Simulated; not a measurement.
Mo₁₁P₉: several calculations on one system

**1. Relaxation**

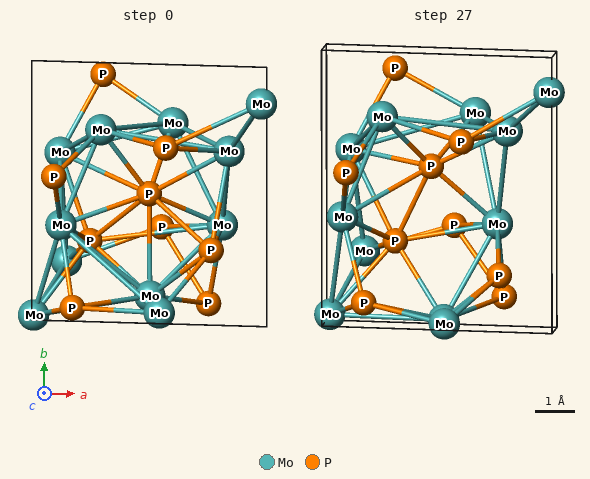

The structure of an amorphous cell of composition Mo11P9 (coarse preliminary run) before (left) and after (right) a relaxation, at one scale.

The picture is a ball-and-stick view of the cell of the calculation (origin shifted), seen along the c axis.

Case: the last frame of the dynamics.

These are results of DFT PBE, scalar-relativistic, plane waves, PAW, not measurements. Settings: plane-wave cutoff 420 eV; k-point mesh 2 × 2 × 2; occupations gaussian; smearing width 0.1 eV; mesh shifted by (0.5, 0.5, 0.5); no spin polarisation; cell and atoms relaxed; force threshold 0.04 eV/Å; at most 70 steps.

What changed between the two?

Answer. The energy falls by 191 meV per atom in 22 accepted moves (27 points after the start). Largest force component left free by the constraints: 1.8 eV/Å at the start, 0.032 eV/Å at the end. The pressure goes from 23.47 to 0.09 GPa. The line search rejected the trial steps at points 7, 15, 17, 24 of the run, counted from 0. At 1 point the geometry stayed and the basis and grid were re-selected for the new cell (energy shift of 0.8 meV per atom at most each time). The atom that moves furthest relative to the cell is a P atom (0.68 Å along [−1 2 −1]). By element the largest moves are P 0.68 Å, Mo 0.58 Å. Cell: a 6.098 → 5.971 Å (−2.1 %), b 6.724 → 7.150 Å (+6.3 %), c 6.751 → 7.139 Å (+5.7 %), α 87.1° → 89.7°, β 86.8° → 88.6°, γ 91.5° → 91.8°. Volume +10.4 %. Among the contacts that change: Mo–P 2.673 → 3.983 Å, P–P 2.470 → 3.622 Å, Mo–P 2.611 → 3.761 Å, Mo–Mo 3.065 → 3.921 Å. Near contacts open, among them: Mo–P (2.61 → 3.76 Å). Among the angles between lasting bonds that change: Mo–P–P 68.2° → 110.7°, Mo–P–Mo 144.4° → 168.7°, Mo–P–Mo 98.6° → 122.5°.

Limits of the set-up: the k-point mesh may be coarse for a cell with partly filled bands; the periodic images lie only 6.1 Å apart, so the values are limited by the cell's size.

**2. Relaxation**

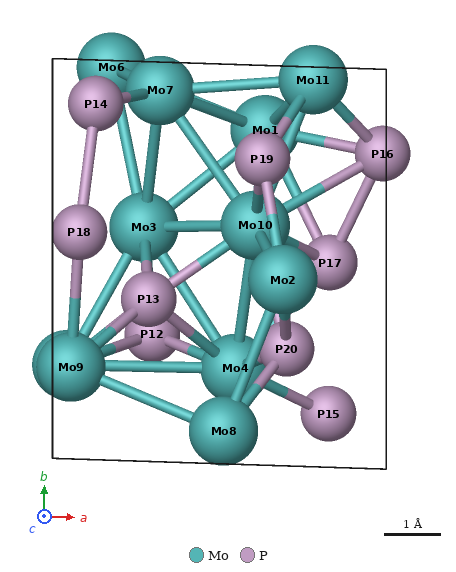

Starting structure of an amorphous cell of composition Mo₁₁P₉ (coarse preliminary run). The picture is a ball-and-stick view of the cell of the calculation, seen along the c axis.

Case: the last frame of the dynamics, relaxed further on a centred mesh.

Level of theory: DFT PBE, scalar-relativistic, plane waves, PAW.

Input
```yaml
crystal:
  lattice:
    - [5.9691541846, -0.1084605529, 0.0908346072]
    - [-0.1011327985, 7.1487708047, 0.0199479371]
    - [0.0633669527, 0.0183829229, 7.1387585025]
  atoms:
    - { symbol: Mo, position: [0.6372644007, 0.8392284078, 0.1910668861] }
    - { symbol: Mo, position: [0.6904730335, 0.4660024927, 0.9491807092] }
    - { symbol: Mo, position: [0.2741525229, 0.5862008507, 0.2495838055] }
    - { symbol: Mo, position: [0.5476333806, 0.2396197828, 0.3064016274] }
    - { symbol: Mo, position: [0.0428936021, 0.235377317, 0.3708134269] }
    - { symbol: Mo, position: [0.1763061886, 0.9831835868, 0.1218036428] }
    - { symbol: Mo, position: [0.3225388792, 0.9288475004, 0.4972659595] }
    - { symbol: Mo, position: [0.5125536475, 0.0823024903, 0.8715480052] }
    - { symbol: Mo, position: [0.0551534347, 0.2298688226, 0.7907019999] }
    - { symbol: Mo, position: [0.6079630012, 0.5993352333, 0.5272545178] }
    - { symbol: Mo, position: [0.7813903361, 0.9683195112, 0.568822065] }
    - { symbol: P, position: [0.2992077875, 0.3184978918, 0.0455138177] }
    - { symbol: P, position: [0.2885093622, 0.4060495445, 0.5601055626] }
    - { symbol: P, position: [0.1298619894, 0.8909923585, 0.7968111104] }
    - { symbol: P, position: [0.8272986366, 0.134160479, 0.0832508669] }
    - { symbol: P, position: [0.9894846128, 0.7892266154, 0.3605991453] }
    - { symbol: P, position: [0.8311969618, 0.5123394367, 0.2539786128] }
    - { symbol: P, position: [0.080669995, 0.5680718854, 0.9262582559] }
    - { symbol: P, position: [0.6293357026, 0.7666701936, 0.8251750748] }
    - { symbol: P, position: [0.7015137348, 0.2931496128, 0.6353037119] }
  symmetry: { detect: false }
basis:
  ecutwfc: 420
kpoints:
  mp_grid: { grid: [4, 3, 3] }
hamiltonian:
  xc: pbe
scf:
  occupations: { method: gaussian, width: 0.1 }
  lower_state_search: "off"
output:
  forces: true
  stress: true
  eigenvalues: true
relax:
  adjacent_minimum: "off"
  f_tol: 0.04
  max_steps: 25
  cell: { stress_tol: 0.3 }
```

Run as
```bash
dft run input.yaml --threads 2 --pin off --max-ram 5120MiB --backend cpu --events-out ev --progress --plain --runs-dir out
```

**What does the optimiser find from here?**

After 9 accepted moves (12 points after the start) the energy has fallen by 4.9 meV per atom. Largest force component left free by the constraints: 0.22 eV/Å at the start, 0.038 eV/Å at the end. The pressure goes from 0.31 to 0.09 GPa. The line search rejected the trial steps at points 3, 7 of the run, counted from 0. The SCF was repeated once at an unchanged geometry on a basis and grid sized afresh for the cell, which shifted the energy by 0.1 meV per atom at most. P17 moves most relative to the cell: 0.20 Å along [−2 0 1]. Largest moves by element: P 0.20 Å, Mo 0.17 Å. Cell: a 5.971 → 6.116 Å (+2.4 %), b 7.150 → 7.080 Å (−1.0 %), c 7.139 → 7.101 Å (−0.5 %), α 89.7° → 89.5°, β 88.6° → 89.8°, γ 91.8° → 89.9°. Volume +1.0 %. Among the contacts that change: Mo3–P17 2.680 → 3.099 Å, Mo10–P16 2.846 → 3.178 Å, Mo8–Mo9 3.410 → 3.706 Å, Mo1–Mo6 3.372 → 3.537 Å. Bond angles that change, for instance: Mo4–P13–Mo5 74.5° → 80.0°, P12–P18–P14 140.3° → 134.7°, Mo5–P13–Mo10 138.8° → 144.3°. Cost: 7.7 min on 2 threads of Intel(R) Xeon(R) Processor @ 2.70GHz, with other jobs on the host, peak memory 1.1 GiB.

Final geometry:

```xyz
20
Lattice="6.1160 -0.0035 0.0310 0.0205 7.0803 0.0341 -0.0055 0.0325 7.1012" Properties=species:S:1:pos:R:3 pbc="T T T"
Mo    3.9240    5.9167    1.4574
Mo    4.2240    3.2435    6.8158
Mo    1.8402    4.2273    1.7674
Mo    3.3422    1.6382    2.2416
Mo    0.1688    1.7627    2.6147
Mo    1.0809    0.0038    0.8386
Mo    2.0094    6.6489    3.5985
Mo    3.0507    0.5566    6.2117
Mo    0.3886    1.7350    5.5296
Mo    3.6695    4.2233    3.8768
Mo    4.8950    6.8002    4.1292
P     1.8662    2.3202    0.3051
P     1.7755    2.8589    3.9366
P     0.7887    6.3451    5.6767
P     5.0242    0.9340    0.5537
P     0.0559    5.6315    2.4802
P     4.9155    3.6415    1.9315
P     0.4509    4.0134    6.6335
P     3.9412    5.4585    5.9335
P     4.2648    1.9865    4.5895
```

After the run, drawn alike:

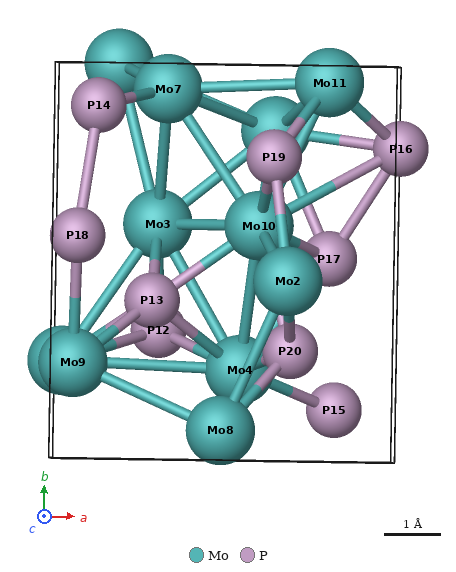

Limits of the set-up: the periodic images lie only 6.0 Å apart, so the values are limited by the cell's size.

**3. Dynamics**

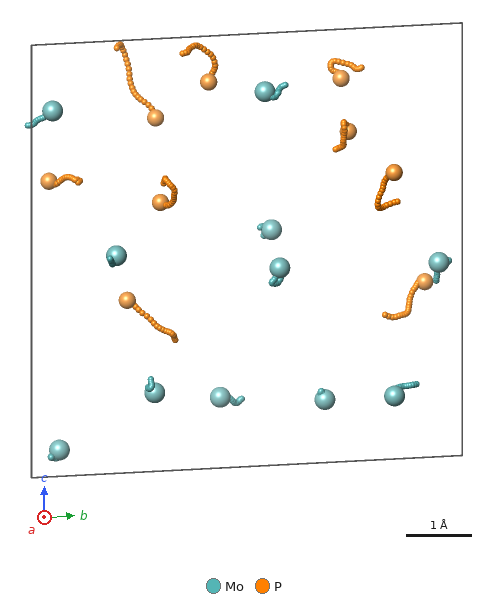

First-principles dynamics of an amorphous cell of composition Mo$_{11}$P$_{9}$ (20 atoms in the cell), 72 fs long. Dots mark each atom's position at evenly spaced times, in the colour of its element; spheres stand at the starting positions. Seen along the a axis in the simulation cell.

The calculation used an electronic-structure code, DFT PBE, scalar-relativistic, plane waves, PAW. Run with plane-wave cutoff 320 eV; k-point mesh 1 × 1 × 1; Fermi-Dirac smearing 0.247 eV; volume 0.96 times that of the reference cell; set temperature 2870 K; time step 3 fs.

How do the atoms move?

In the second half of the run the atoms are, in the root-mean-square, this far from where they began (common drift taken out): P 0.77 Å, Mo 0.24 Å. The run lasts only 72 fs, too short to tell vibration from diffusion. Bond changes: 7 P–P bonds break between 36 fs and 63 fs; one P–P bond forms at about 45 fs.

Limits of the set-up: the cutoff lies below the recommended one; the periodic images lie only 6.1 Å apart, so the values are limited by the cell's size.

**4. Dynamics**

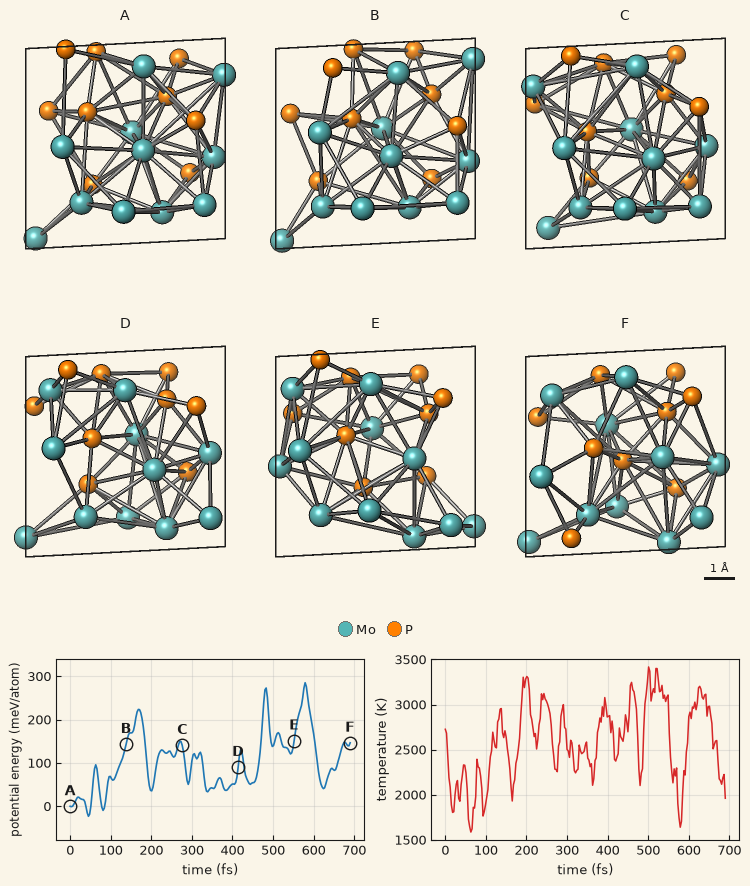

A Born-Oppenheimer molecular dynamics run of an amorphous cell of composition Mo11P9 (20 atoms in the cell), 690 fs long. Frames (A at 0 fs, B at 138 fs, C at 276 fs, D at 414 fs, E at 552 fs, F at 690 fs) and the history of the run. Style: ball-and-stick. Shown: the simulation cell, along the a axis. Atoms that leave the cell re-enter on the other side. Bonds to atoms that aren't drawn are left out.

The calculation used DFT PBE, scalar-relativistic, plane waves, PAW. Settings: plane-wave cutoff 420 eV; k-point mesh 1 × 1 × 1; Fermi-Dirac smearing 0.247 eV; volume 0.96 times that of the reference cell; set temperature 2870 K; time step 3 fs.

### Describe the run.

The mean temperature in the second half is 2712 K (standard deviation 406 K). The potential energy in the second half lies on average 119 meV per atom above the first frame. The mean pressure there is 30.2 GPa. In the second half of the run the atoms are, in the root-mean-square, this far from where they began (common drift taken out): P 0.72 Å, Mo 0.58 Å. Against the typical shortest distance between atoms in the first frame, about 2.2 Å these are large excursions, but over 690 fs one can't yet tell strong vibration from the start of diffusion. Bond changes: 5 P–P contacts open and close in turn; 8 P–P bonds break between 123 fs and 678 fs; 9 P–P bonds form between 180 fs and 636 fs.

Limits of the set-up: the periodic images lie only 6.1 Å apart, so the values are limited by the cell's size.
